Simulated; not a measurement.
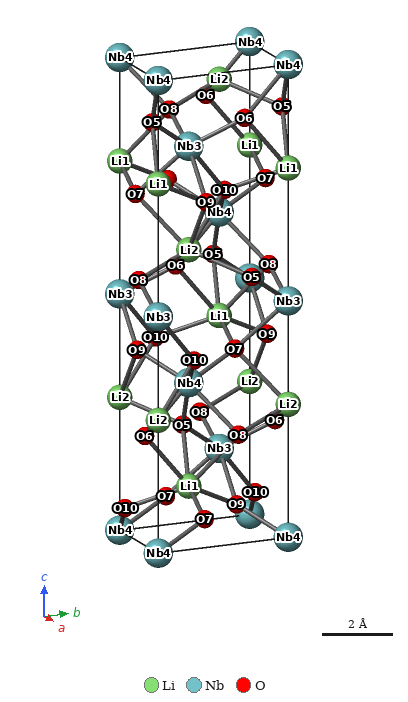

*The structure (ball-and-stick view of the cell 3 times as large as that of the calculation, set on its symmetry axes, seen slightly off an axis; atoms are numbered from 1 in the order of the input).*

## Single-point calculation of LiNbO$_{3}$

LiNbO$_{3}$ (R3c, 10 atoms in the cell), computed with DFT, PBE, plane waves, PAW, no spin polarisation.

The structure was built on a prototype by a generator; it need not be a known phase. The geometry comes from this level: PBE. It belongs to a series of runs on one base structure; here: volume -6%. Figures and captions count atoms from 1; the log counts them from 0 in places.

## Log
```
scf.n_extra_bands = 6 over 34 filled bands (N_el = 68.0): the run solves 40 bands
Engine: dft, aarch64-unknown-linux-gnu
Pseudopotentials: kind: paw
Pseudopotential: Li, paw, valence charge 3, recommended cutoff 420 eV (normal), Li.paw
Pseudopotential: Nb, paw, valence charge 13, recommended cutoff 420 eV (normal), Nb.paw
Pseudopotential: O, paw, valence charge 6, recommended cutoff 420 eV (normal), O.paw
Functional definition: PBE
  parameter kappa = 0.804
  parameter beta = 0.06672455060314922
  exchange = pbe_x(kappa = kappa, mu = beta*pi^2/3)
  correlation = pbe_c(beta = beta)
Crystal: 10 atoms, lattice volume = 102.453 Å³
Basis set: ecut = 420 eV, 1989 PW (Γ), exchange–correlation on 80×80×80 points (8 copies of the dense FFT grid, shifted against one another)
Bands: 40, of which v1, the nominal top of the filled ones, is band 34 counted from 1 (33 counted from 0)
Symmetry: 6 space group operations
Space group: R3c (ITA 161), of the structure as read, at distance tolerance 4.7e-5 Å
k-points: 32 of 216 (time reversal used)
Non-local potential: Li, projectors of the file, l = 0: 3, l = 1: 2, l = 2: 1
Non-local potential: Nb, projectors of the file, l = 0: 3, l = 1: 2, l = 2: 2, l = 3: 1
Non-local potential: O, projectors of the file, l = 0: 2, l = 1: 2, l = 2: 1
PAW form: soft (Blöchl's): semilocal exchange-correlation on the pseudo side does not see the compensation charge
PAW one-centre angular grid: Li, 110 points (default); XC on 64 Gauss nodes
PAW one-centre angular grid: Nb, 590 points (default); XC on 64 Gauss nodes
PAW one-centre angular grid: O, 110 points (default); XC on 64 Gauss nodes
Initial density: superposition of atomic densities (neutral atoms: chi_scale 0, normalization atom), corrected by the library's trained network
Initial wavefunctions: pseudopotential atomic-orbital guess
Functional: x = pbe(κ = 0.804, μ = 0.2195149727645171), c = pbe(β = 0.06672455060314922)
SCF iter   1: F=—  HF=-12929.206347 eV  |F-HF|=—  |Δ(HF+E_count)|=         —  Δρ=1.74e-3  dr2=1.27e-3  ethr=1.77e-3  ⟨swp⟩=5.0  Hψ=4584  notcnv=0  defer=126
preconditioner: auto → Resta (q_TF=auto, 2.548 Å⁻¹)  ε∞=6.9  [insulator: Δε(μ)=3.846 eV  Ē_g=10.481 eV  n_scr=26 (ndim 8)  ℏωp=25.4 eV  f_vac=0.017  ε∞_Penn≈6.9]
SCF iter   2: F=—  HF=-12929.207767 eV  |F-HF|=—  |Δ(HF+E_count)|=   1.42e-3  Δρ=9.15e-4  dr2=3.06e-4  ethr=1.87e-6  ⟨swp⟩=2.1  Hψ=2531  notcnv=0  defer=128
SCF iter   3: F=—  HF=-12929.208405 eV  |F-HF|=—  |Δ(HF+E_count)|=   6.38e-4  Δρ=3.86e-4  dr2=9.77e-5  ethr=4.49e-7  ⟨swp⟩=2.5  Hψ=2105  notcnv=0  defer=128
SCF iter   4: F=—  HF=-12929.208487 eV  |F-HF|=—  |Δ(HF+E_count)|=   8.28e-5  Δρ=7.67e-5  dr2=7.16e-6  ethr=1.44e-7  ⟨swp⟩=2.2  Hψ=1864  notcnv=0  defer=60
SCF iter   5: F=—  HF=-12929.208493 eV  |F-HF|=—  |Δ(HF+E_count)|=   5.99e-6  Δρ=2.46e-5  dr2=7.18e-7  ethr=1.05e-8  ⟨swp⟩=2.0  Hψ=1805  notcnv=0  defer=60
SCF iter   6: F=-12929.208494 eV  HF=-12929.208494 eV  |F-HF|=7.01e-8  |Δ(HF+E_count)|=   8.30e-7  Δρ=6.16e-6  dr2=4.46e-8  ethr=1.47e-10  ⟨swp⟩=8.9  Hψ=5933  notcnv=0
SCF 1 converged in 6 iterations: F = -12929.208494 eV  dr2 = 4.46e-8
  greatest PAW one-centre occupation: 1.000 electrons in one spin orbital (limit 2), on the Li atom at site 0 (counted from 0), in its partial waves of l = 0
SCF converged after 6 iterations
Free energy (F): -12929.208494 eV
Harris-Foulkes:  -12929.208494 eV  (|F-HF|=7.01e-8)
Internal energy: -12929.208494 eV  (E = F + TS)
E sigma→0 (E₀):  -12929.208494 eV
Fermi energy:    7.707890 eV
--- Per-component energies (eV) ---
  E_band       = -491.077122
  E_kinetic    = 1898.331974
  E_local      = -4228.190092  (includes V_loc(G=0)·N_el)
  E_nonlocal   = 451.378170
  E_hartree    = 1432.989374
  E_xc         = -820.910711
  E_vxc        = -1025.639399  (∫ρ·V_xc dr)
  E_paw        = -7135.647572  (= ΣΔE_a)
  E_vpaw       = -452.947110  (= ΣTr[D̂ρ^β])
  E_aug_tail   = 0.014855  (compensation charges beyond the density's cutoff)
  E_ewald      = -4527.174493
  E_smearing   = -0.000000  (= −TS)
  E_closure    = -0.000000  (closes the sum)
  Σ components = -12929.208494   (vs F -12929.208494, Δ=0.00e0)
--- Forces (eV/Å), atoms counted from 1 ---
  atom   1  Li     0.00000000    -0.00000000     0.00080618
  atom   2  Li     0.00000000    -0.00000000     0.00080618
  atom   3  Nb     0.00000000     0.00000000    -0.68325522
  atom   4  Nb    -0.00000000     0.00000000    -0.68325522
  atom   5  O      0.27060347    -0.82151827     0.22749558
  atom   6  O      0.57615395     0.64510861     0.22749558
  atom   7  O     -0.57615395     0.64510861     0.22749558
  atom   8  O     -0.84675743     0.17640965     0.22749558
  atom   9  O     -0.27060347    -0.82151827     0.22749558
  atom  10  O      0.84675743     0.17640965     0.22749558
  max |Σ_I F_I| component: 7.54e-5 eV/Å
--- Stress (GPa, compression-positive) ---
       14.835321       0.000000       0.000000
        0.000000      14.835321       0.000000
        0.000000       0.000000      12.626443
  P = ⅓ Tr σ = 14.0990 GPa (140.990 kbar)
--- Band table (eV; the first three rows and the last of 32) ---
  k-point 0: bands = ["-46.1700", "-46.1515", "-34.8123", "-34.8091", "-22.6050", "-22.6050", "-22.4964", "-22.4179", "-22.4179", "-22.2739", "-9.3371", "-8.6580", "-8.6580", "-7.6417", "-7.3988", "-7.3988", "3.1714", "3.1714", "3.3392", "3.3896", "3.3896", "4.4655", "5.6167", "5.7207", "5.7207", "6.4496", "6.7516", "6.7516", "6.9482", "6.9820", "6.9820", "7.2453", "7.6971", "7.6971", "11.5741", "11.5741", "12.0740", "13.2441", "13.2441", "13.3768"]
  k-point 1: bands = ["-46.1687", "-46.1527", "-34.8121", "-34.8094", "-22.5948", "-22.5932", "-22.4814", "-22.4325", "-22.4312", "-22.2888", "-9.2188", "-8.5895", "-8.5880", "-7.7231", "-7.5177", "-7.4977", "3.0709", "3.1733", "3.4675", "3.7114", "3.7129", "4.5249", "5.2630", "5.3983", "5.4878", "6.4252", "6.5318", "6.8204", "6.8552", "7.1748", "7.1847", "7.2941", "7.5580", "7.6175", "11.6193", "11.6304", "12.0719", "13.1051", "13.3746", "13.3874"]
  k-point 2: bands = ["-46.1653", "-46.1560", "-34.8116", "-34.8100", "-22.5650", "-22.5605", "-22.4709", "-22.4671", "-22.4404", "-22.3296", "-8.8931", "-8.4040", "-8.3944", "-7.9710", "-7.8057", "-7.7508", "3.2004", "3.3805", "3.7534", "4.2295", "4.2945", "4.5324", "4.5940", "4.9428", "5.2250", "5.8538", "6.2602", "6.6062", "7.1134", "7.1693", "7.2046", "7.3657", "7.4792", "7.6300", "11.6454", "11.8829", "12.4162", "12.7087", "13.2688", "13.2977"]
  k-point 31: bands = ["-46.1607", "-46.1607", "-34.8108", "-34.8108", "-22.5134", "-22.5134", "-22.5134", "-22.5134", "-22.3894", "-22.3894", "-8.5349", "-8.5349", "-8.0641", "-8.0641", "-8.0641", "-8.0641", "4.1583", "4.1583", "4.1583", "4.1583", "4.3435", "4.3435", "4.9625", "4.9625", "4.9625", "4.9625", "5.4676", "5.4676", "7.0987", "7.0987", "7.3799", "7.3799", "7.3799", "7.3799", "12.6576", "12.6576", "12.8805", "12.8805", "12.8805", "12.8805"]
```

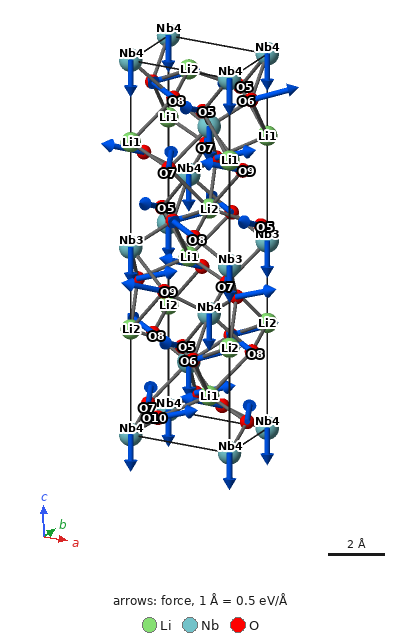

*Forces on the atoms as blue arrows (ball-and-stick view of the cell 3 times as large as that of the calculation, set on its symmetry axes, seen slightly off an axis; atoms are numbered from 1 in the order of the input).*

The largest act on all 6 O atoms (0.89 eV/Å); Nb3, Nb4 (0.68 eV/Å). The geometry is not a stationary point of this energy.

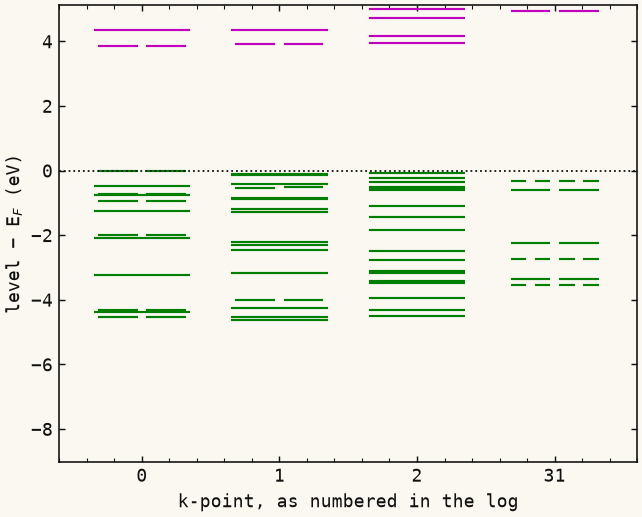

*Kohn–Sham levels near the Fermi level (dotted) at the few k-points that the log prints; levels within 0.02 eV of each other stand side by side.*

Among these points the highest filled and lowest empty levels are 3.88 eV apart; the gap on the full mesh, 3.86 eV, has an edge at a point that isn't printed.

The run was set up as follows.

## Input
```yaml
crystal:
  lattice:
    - [2.542167893, 1.4677213173, 4.576425715]
    - [-2.542167893, 1.4677213173, 4.576425715]
    - [0.0, -2.9354426347, 4.576425715]
  atoms:
    - { symbol: Li, position: [0.7816240672, 0.7816240672, 0.7816240672] }
    - { symbol: Li, position: [0.2816240672, 0.2816240672, 0.2816240672] }
    - { symbol: Nb, position: [0.5004839052, 0.5004839052, 0.5004839052] }
    - { symbol: Nb, position: [1.0004839052, 1.0004839052, 0.0004839052] }
    - { symbol: O, position: [0.6107801053, 0.2211568658, 0.8579550566] }
    - { symbol: O, position: [0.8579550566, 0.6107801053, 0.2211568658] }
    - { symbol: O, position: [0.1107801053, 0.3579550566, 0.7211568658] }
    - { symbol: O, position: [0.2211568658, 0.8579550566, 0.6107801053] }
    - { symbol: O, position: [0.7211568658, 0.1107801053, 0.3579550566] }
    - { symbol: O, position: [0.3579550566, 0.7211568658, 0.1107801053] }
kpoints:
  mp_grid: { grid: [6, 6, 6] }
hamiltonian:
  xc: pbe
scf:
  occupations: { method: fixed }
  n_extra_bands: 6
output:
  forces: true
  stress: true
  eigenvalues: true
```

Launched with:
```bash
dft run input.yaml --threads 2 --pin off --max-ram 3686MiB --backend cpu --events-out ev --progress --plain --runs-dir out
```

## Summary

```tsv
quantity	value
outcome	converged
space group (tolerance 0.01 Å)	R3c (161)
electrons treated	68
free energy	−12929.2085 eV
Fermi energy	7.708 eV
gap on the k-point mesh	3.86 eV
pressure	14.10 GPa
largest force (length of the vector)	0.894 eV/Å
hardware	2 threads of Arm Neoverse V2, 24 GiB of memory available, shared host
wall time	4.8 s (CPU time 9.5 s)
peak memory	0.38 GiB
```

## Remarks

The cell is under a pressure of 14.1 GPa at this level, so it is not at its volume of zero pressure.
